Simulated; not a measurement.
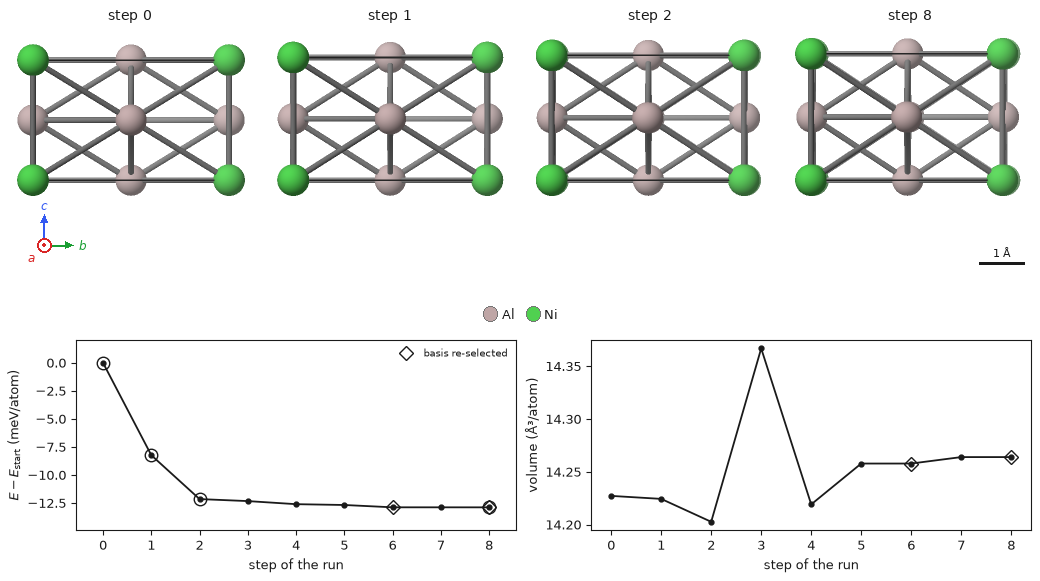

Frames of a relaxation of a crystal of Al₃Ni (a generated structure, set up in Cmmm), marked on the history of the run. A ball-and-stick model of the cell of the calculation, seen along the a axis.

The calculation used DFT PBE, scalar-relativistic, plane waves, PAW. Set-up: plane-wave cutoff 420 eV; k-point mesh 10 × 10 × 16; occupations gaussian; smearing width 0.1 eV; no spin polarisation; cell and atoms relaxed; force threshold 0.01 eV/Å; at most 80 steps.

> What happens along the run?

After 6 accepted moves (8 points after the start) the energy has fallen by 12.9 meV per atom. All forces vanish by symmetry, so only the cell relaxes. The pressure goes from 0.02 to 0.00 GPa. The SCF was repeated twice at an unchanged geometry on a basis and grid sized afresh for the cell, which shifted the energy by 0.2 meV per atom at most. The atoms keep their places relative to the cell (all moves are under 0.005 Å). The drawn cell changes as follows: a = b 4.711 → 4.617 Å (−2.0 %), c 2.720 → 2.860 Å (+5.2 %), γ 109.5° → 110.7°; the volume changes by +0.3 %. Among the contacts that change: Al–Al 2.720 → 2.860 Å, Ni–Ni 2.720 → 2.860 Å, Al–Ni 2.720 → 2.626 Å, Al–Al 2.720 → 2.626 Å. The space group stays Cmmm (No. 65). Cost: 5.6 min on 1 thread of Intel(R) Xeon(R) Processor @ 2.50GHz (Skylake/Cascade Lake) (shared host), peak memory 0.55 GiB. Energy changes below include the shifts from bases selected anew. From step 0 to 1: energy −8.2 meV per atom. From step 1 to 2: volume −0.2 %, energy −3.9 meV per atom. From step 2 to 8: volume +0.4 %, energy −0.7 meV per atom.

```csv
step,"E − E(0), meV/atom","pressure, GPa","volume, Å³/atom",note
0,0.00,0.02,14.227,
1,-8.23,-0.04,14.224,
2,-12.14,0.27,14.203,
3,-12.32,-0.76,14.367,
4,-12.60,0.36,14.219,
5,-12.67,0.01,14.258,
6,-12.88,0.04,14.258,"same geometry, new basis"
7,-12.88,0.00,14.264,
8,-12.88,0.00,14.264,"same geometry, new basis"
```
